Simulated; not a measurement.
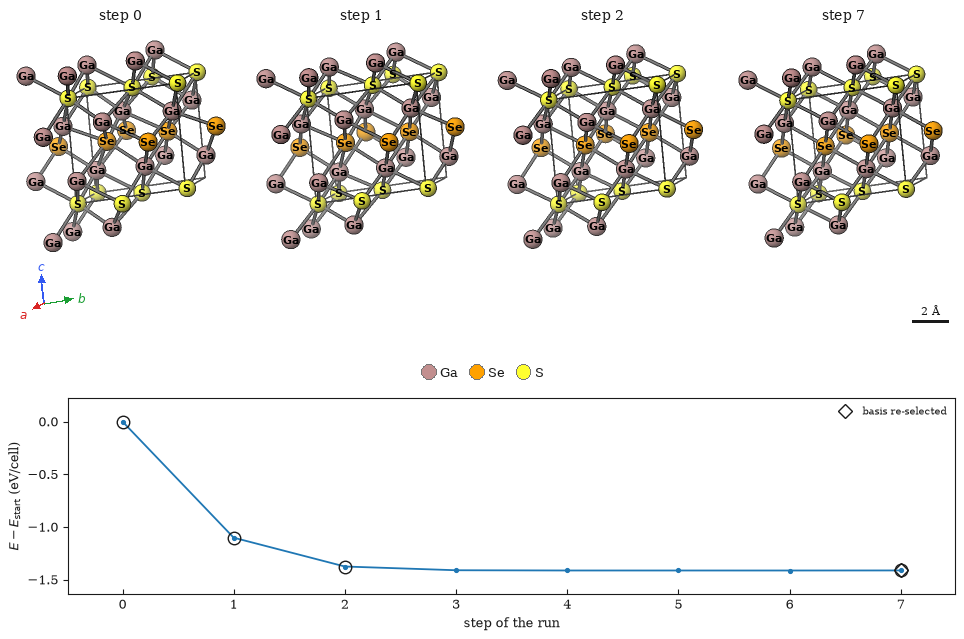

Frames of a relaxation of crystalline Ga₂SeS (built on the Ca2NCl-166 type type), marked on the history of the run. Style: ball-and-stick. Shown: the cell of the calculation, reduced to other axes, slightly off an axis. Lengths and directions refer to the drawn axes.

Case: shaken.

All numbers below come from an electronic-structure code, DFT, PBEsol, plane waves, PAW. (plane-wave cutoff 420 eV; k-point mesh 6 × 6 × 4; occupations fermi dirac; smearing width 0.05 eV; no spin polarisation; cell and atoms relaxed; force threshold 0.01 eV/Å; at most 120 steps)

Question: What happens along the run?

Answer: After 6 accepted moves (7 points after the start) the energy has fallen by 1.413 eV per cell of the calculation. The largest force component goes from 3.5 to 0.00026 eV/Å. Pressure: 4.32 GPa at the start and 0.00 GPa at the end. The SCF was repeated once at an unchanged geometry on a basis and grid sized afresh for the cell, which shifted the energy by 0.6 meV per cell of the calculation at most. The atom that moves furthest relative to the cell is a Ga atom (0.36 Å roughly along [−3 1 0]). By element the largest moves are Ga 0.36 Å, Se 0.31 Å, S 0.15 Å. The volume changes by −2.0 %, with a 3.789 → 3.823 Å (+0.9 %), b 6.538 → 6.439 Å (−1.5 %), c 6.560 → 6.487 Å (−1.1 %), α 79.5° → 79.8°, β 73.3° → 72.9°, γ 88.8° → 90.0°. Near-neighbour distances that change, for instance: Ga–Se 2.113 → 2.713 Å, Ga–Se 3.187 → 2.713 Å, Ga–S 2.991 → 2.643 Å, Ga–S 2.966 → 2.643 Å. Bond angles that change, for instance: Ga–Se–Ga 156.2° → 180.0°, Se–Ga–S 158.6° → 177.6°, Se–Ga–S 105.7° → 90.1°. The space group (tolerance 0.01 Å) goes from P1 (No. 1) to C2/m (No. 12). Cost: 5.7 min on 2 threads of Arm Neoverse V1, with other jobs on the host, peak memory 0.82 GiB. Energy changes below include the shifts from bases selected anew. From step 0 to 1: a Ga atom moves most (0.19 Å), volume −0.3 %, energy −1.102 eV per cell of the calculation. From step 1 to 2: a Ga atom moves most (0.20 Å), volume −1.0 %, energy −0.274 eV per cell of the calculation. From step 2 to 7: a Ga atom moves most (0.11 Å), volume −0.7 %, energy −37.3 meV per cell of the calculation.
